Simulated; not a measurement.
# Calculations on N

Part 1: Relaxation

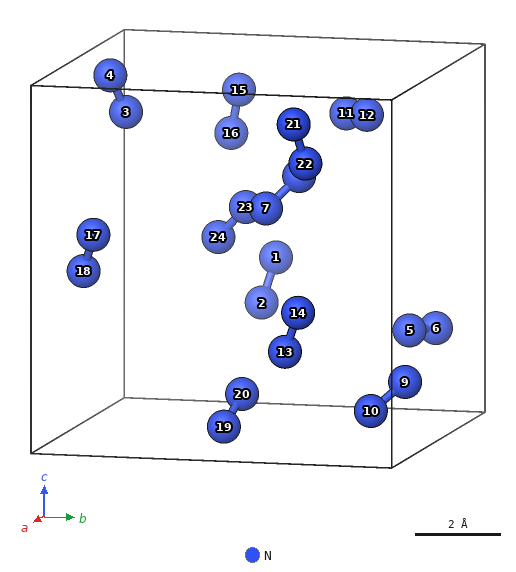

This is the input geometry for a relaxation of an amorphous cell of composition N. A ball-and-stick model of the cell of the calculation, seen slightly off an axis.

The cell holds 12 N2. The run prepares the start of a later molecular dynamics calculation, from a guessed geometry.

The calculation used an electronic-structure code, DFT PBEsol, scalar-relativistic, plane waves, PAW.

Input file:
```yaml
accuracy: low
crystal:
  lattice:
    - [8.862095, 0.0, 0.0]
    - [0.0, 8.862095, 0.0]
    - [0.0, 0.0, 8.862095]
  atoms:
    - { symbol: "N", position: [0.0717956, 0.4390922, 0.4092676] }
    - { symbol: "N", position: [0.1105359, 0.409414, 0.2914693] }
    - { symbol: "N", position: [0.4716387, 0.1266944, 0.8530379] }
    - { symbol: "N", position: [0.5339738, 0.0993927, 0.9608666] }
    - { symbol: "N", position: [0.4361896, 0.9036156, 0.2846475] }
    - { symbol: "N", position: [0.3163229, 0.9458433, 0.2743105] }
    - { symbol: "N", position: [0.6970271, 0.5731905, 0.642475] }
    - { symbol: "N", position: [0.6353883, 0.6492093, 0.7242054] }
    - { symbol: "N", position: [0.7827076, 0.9810591, 0.2002528] }
    - { symbol: "N", position: [0.8574118, 0.9055469, 0.1297174] }
    - { symbol: "N", position: [0.3019434, 0.6936748, 0.8455912] }
    - { symbol: "N", position: [0.3984852, 0.7757699, 0.8596672] }
    - { symbol: "N", position: [0.9598997, 0.6939809, 0.2979199] }
    - { symbol: "N", position: [0.9962431, 0.7398291, 0.4112123] }
    - { symbol: "N", position: [0.1061235, 0.3453471, 0.8665298] }
    - { symbol: "N", position: [0.081995, 0.3176968, 0.7444179] }
    - { symbol: "N", position: [0.8206943, 0.1266994, 0.5722978] }
    - { symbol: "N", position: [0.7673396, 0.0857883, 0.4639575] }
    - { symbol: "N", position: [0.8421008, 0.4940044, 0.068645] }
    - { symbol: "N", position: [0.741507, 0.5184812, 0.1430751] }
    - { symbol: "N", position: [1.0029659, 0.7292712, 0.9233327] }
    - { symbol: "N", position: [0.948235, 0.747499, 0.8096211] }
    - { symbol: "N", position: [0.353132, 0.4281605, 0.5884961] }
    - { symbol: "N", position: [0.3205465, 0.3437436, 0.4986628] }
basis:
  ecutwfc: 420.0
kpoints:
  mp_grid: { grid: [1, 1, 1] }
hamiltonian:
  xc: pbesol
scf:
  occupations: { method: fermi_dirac, width: 0.05 }
  lower_state_search: "off"
relax:
  f_tol: 0.3
  max_steps: 15
  adjacent_minimum: "off"
```

Launched with:
```bash
dft run input.yaml --threads 1 --pin off --max-ram 3072MiB --backend cpu --events-out ev --progress --plain --runs-dir out
```

### Where does the relaxation end?

The energy falls by 1.873 eV per cell of the calculation in 7 accepted moves (9 points after the start). The largest force component left free by the constraints goes from 3.8 to 0.27 eV/Å. The line search rejected the trial steps at points 6, 8 of the run, counted from 0. The forces were under the threshold at step 7 (counted from 0), but the run went on from there. The atom that moves furthest is N9 (0.95 Å along [0 3 −1]). The lattice vectors keep their values. Among the contacts that change: N11–N12 1.130 → 1.101 Å. Cost: 43 s on 1 thread of Arm Neoverse V1, with other jobs on the host, peak memory 0.51 GiB.

Final geometry:

```
N
1.0
     8.86210    0.00000    0.00000
     0.00000    8.86210    0.00000
     0.00000    0.00000    8.86210
N
24
Direct
  0.01724 0.36498 0.36277
  0.09085 0.32954 0.26908
  0.45318 0.15294 0.83772
  0.49121 0.15319 0.95589
  0.43137 0.89014 0.30606
  0.33004 0.95266 0.27064
  0.72177 0.53548 0.59543
  0.68747 0.62989 0.66869
  0.78198 0.08393 0.16929
  0.84985 0.99561 0.11435
  0.35844 0.65830 0.87058
  0.41752 0.76248 0.90367
  0.96403 0.72685 0.34071
  0.03070 0.78342 0.42888
  0.10538 0.32664 0.88317
  0.07803 0.33424 0.76227
  0.79545 0.11074 0.64143
  0.74830 0.06374 0.53640
  0.75338 0.47224 0.05176
  0.68267 0.51372 0.14502
  0.01193 0.72658 0.91515
  0.97383 0.78557 0.81264
  0.38790 0.41255 0.54429
  0.39169 0.30757 0.47778
```

The end point in the same view:

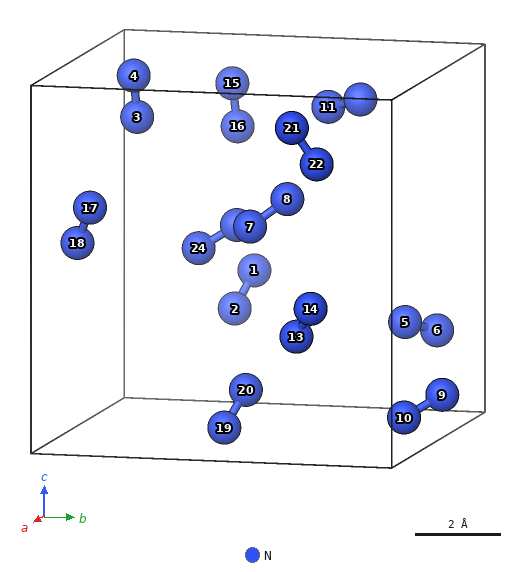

Limits of the set-up: the program's low-accuracy preset was used.

Part 2: Dynamics

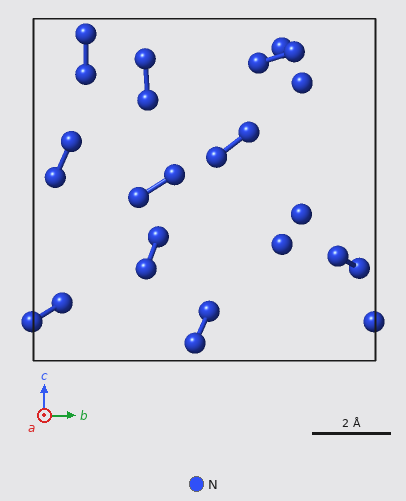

Starting frame of a dynamics run of a periodic cell with 12 N2 at 0.802 g/cm³. The picture is a ball-and-stick view of the simulation cell, seen along the a axis.

The calculation used DFT PBEsol, scalar-relativistic, plane waves, PAW.

Input
```yaml
accuracy: low
crystal:
  lattice:
    - [8.862095, 0.0, 0.0]
    - [0.0, 8.862095, 0.0]
    - [0.0, 0.0, 8.862095]
  atoms:
    - { symbol: "N", position: [0.01723697, 0.36498459, 0.36276522] }
    - { symbol: "N", position: [0.09085128, 0.32953539, 0.26907821] }
    - { symbol: "N", position: [0.45318471, 0.15293725, 0.83771528] }
    - { symbol: "N", position: [0.49120919, 0.15318872, 0.95589432] }
    - { symbol: "N", position: [0.43136512, 0.89014164, 0.30605973] }
    - { symbol: "N", position: [0.33004098, 0.9526629, 0.27064183] }
    - { symbol: "N", position: [0.72176518, 0.53547847, 0.59542817] }
    - { symbol: "N", position: [0.68747453, 0.62988789, 0.66868793] }
    - { symbol: "N", position: [0.78198288, 1.08393477, 0.16929309] }
    - { symbol: "N", position: [0.84984633, 0.99560818, 0.11435331] }
    - { symbol: "N", position: [0.35843725, 0.65829854, 0.87057508] }
    - { symbol: "N", position: [0.41751881, 0.76248107, 0.90366692] }
    - { symbol: "N", position: [0.96402778, 0.72685157, 0.34071193] }
    - { symbol: "N", position: [1.03070381, 0.78341605, 0.42887861] }
    - { symbol: "N", position: [0.1053819, 0.32663658, 0.88317476] }
    - { symbol: "N", position: [0.07802743, 0.33424319, 0.76227478] }
    - { symbol: "N", position: [0.79544792, 0.1107423, 0.64142937] }
    - { symbol: "N", position: [0.74830046, 0.06374084, 0.53640198] }
    - { symbol: "N", position: [0.75337787, 0.47224489, 0.05176451] }
    - { symbol: "N", position: [0.68267315, 0.51371783, 0.14501831] }
    - { symbol: "N", position: [1.01192646, 0.72657936, 0.91515219] }
    - { symbol: "N", position: [0.9738266, 0.78557217, 0.81264368] }
    - { symbol: "N", position: [0.38790401, 0.4125458, 0.54428985] }
    - { symbol: "N", position: [0.39169167, 0.30757421, 0.47777733] }
basis:
  ecutwfc: 420.0
kpoints:
  mp_grid: { grid: [1, 1, 1] }
hamiltonian:
  xc: pbesol
scf:
  occupations: { method: fermi_dirac, width: 0.05 }
  lower_state_search: "off"
md:
  timestep: 1
  n_steps: 170
  ensemble: nvt_langevin
  temperature: 350.0
  initial_velocities: maxwell_boltzmann
  seed: 650635
  friction: 0.02
```

Run as
```bash
dft run input.yaml --threads 1 --pin off --max-ram 3072MiB --backend cpu --events-out ev --progress --plain --runs-dir out
```

> What does the trajectory do?

Over the second half the temperature averages 323 K (spread ±62 K). The potential energy in the second half lies on average 16.0 meV per atom above the first frame. Root-mean-square distances from the starting positions over the second half, with the common drift of all atoms taken out: N 0.51 Å. The heavy atoms stay within a fraction of a molecule's size of their starting places; so short a run doesn't tell a liquid from a solid.

Along the run (each row but the first and the last is the mean over the interval that it begins):

| time (fs) | potential energy (meV/atom) | T (K) |
| --- | --- | --- |
| 0.0 | 0.0 | 335 |
| 17.0 | 7.2 | 271 |
| 34.0 | 7.1 | 273 |
| 51.0 | 9.5 | 275 |
| 68.0 | 10.4 | 267 |
| 85.0 | 11.8 | 233 |
| 102.0 | 15.2 | 310 |
| 119.0 | 17.5 | 310 |
| 136.0 | 17.5 | 376 |
| 153.0 | 18.1 | 383 |
| 170.0 | 18.4 | 387 |

The paths of the atoms:

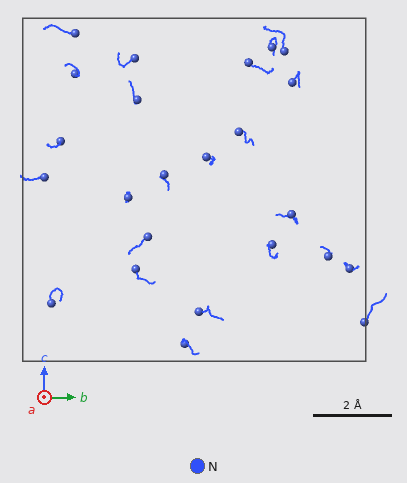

Limits of the set-up: the program's low-accuracy preset was used.

Part 3: Dynamics

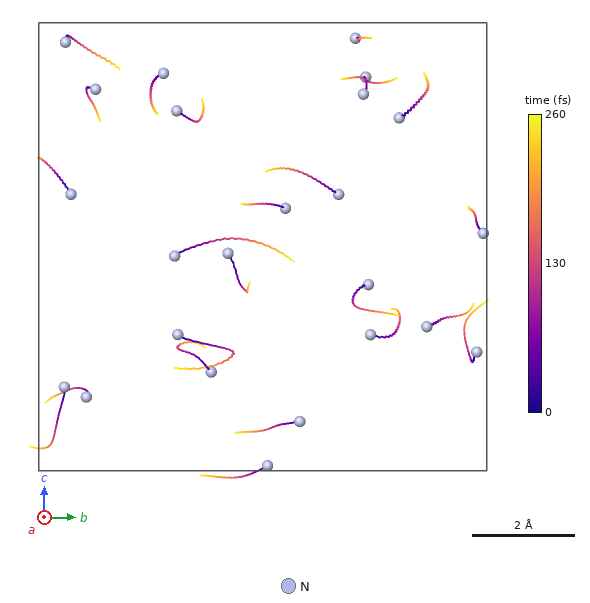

A Born-Oppenheimer molecular dynamics run of a periodic cell with 12 N2 at 0.802 g/cm³, 260 fs long. It starts from the last geometry of an earlier run, with fresh velocities. Lines trace each atom's path, coloured by time; spheres stand at the starting positions. Seen along the a axis in the simulation cell.

Computed with DFT PBEsol, scalar-relativistic, plane waves, PAW. Settings: plane-wave cutoff 420 eV; k-point mesh 1 × 1 × 1; Fermi-Dirac smearing 0.05 eV; low-accuracy preset; constant energy (NVE); velocities drawn for 350 K; time step 1 fs.

Q: Describe the motion.

A: In the second half of the run the atoms are, in the root-mean-square, this far from where they began (common drift taken out): N 1.14 Å. The molecules turn and drift from their places. The mean temperature in the second half is 357 K (standard deviation 19 K). The potential energy in the second half lies on average 1.0 meV per atom below the first frame.

Limits of the set-up: the program's low-accuracy preset was used.

The run took 14 min on 1 thread of Arm Neoverse V1, with other jobs on the host, peak memory 0.51 GiB.
